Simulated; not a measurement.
Input

```
crystal:
  lattice:
    - [3.9803045614, 0.0, 0.0]
    - [-1.9901522807, 3.447044865, 0.0]
    - [0.0, 0.0, 4.9751163]
  atoms:
    - { symbol: Ge, position: [0.3333333333, 0.6666666667, 0.25] }
    - { symbol: Ge, position: [0.6666666667, 0.3333333333, 0.75] }
    - { symbol: Si, position: [0.6666666667, 0.3333333333, 0.25] }
    - { symbol: Si, position: [0.3333333333, 0.6666666667, 0.75] }
kpoints:
  mp_grid: { grid: [6, 6, 6] }
hamiltonian:
  xc: pbe
scf:
  occupations: { method: fermi_dirac, width: 0.02 }
relax:
  f_tol: 0.005
  cell: {}
output:
  write_density: true
  write_potential: true
  elf: true
  volumetric_format: npy
```

Command:

```sh
dft run input.yaml --threads 2 --pin off --max-ram 2211MiB --backend cpu --events-out ev --progress --plain --runs-dir out
```

Below, planes, directions and counts refer to the conventional cell (a = 4.23 Å, b = 4.23 Å, c = 5.52 Å, α = 90.00°, β = 90.00°, γ = 120.00°).

The fields are those of the run's last geometry, not of the input's.

Space group P6₃/mmc; started from the h-MgO (five-fold) prototype, which need not be the ambient phase.

These are results of DFT, PBE, plane waves, PAW, not measurements.

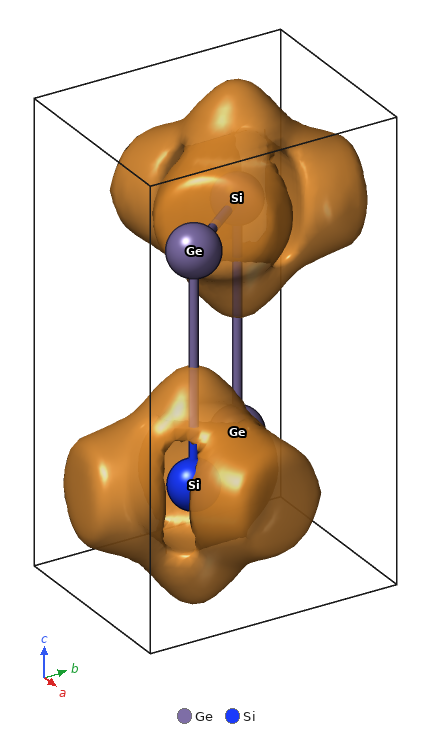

SiGe. Isosurface of the electron localisation function at 0.65 (orange), seen slightly off an axis. Only the valence region is drawn (cores and ρ < 0.01 e/Å³ removed). Sticks mark near contacts.

Core electrons are frozen (PAW), and the valence fields are smoothed inside the atomic spheres.

Describe the localisation domains.

The ELF exceeds this value in two regions on Si in which the atom's valence shell and bonds are merged, counted in one cell of 4 atoms. Any copies at cell faces, edges or corners count once.

Values along some short contacts:
Si–Ge (2.44 Å): the ELF peaks at about 0.90 between the atoms. Si–Ge (2.76 Å): the ELF peaks at about 0.80 in the valence shell of Si, 1.0 Å from its nucleus, and is about 0.65 at the midpoint.

The PBE relaxation behind this (4 atoms in its input) took 62 s of wall time on 2 threads of Intel Xeon at 2.5 GHz (Skylake/Cascade Lake), with a peak memory of 0.41 GiB. The host was shared, so the time is rough. The program was a development build.
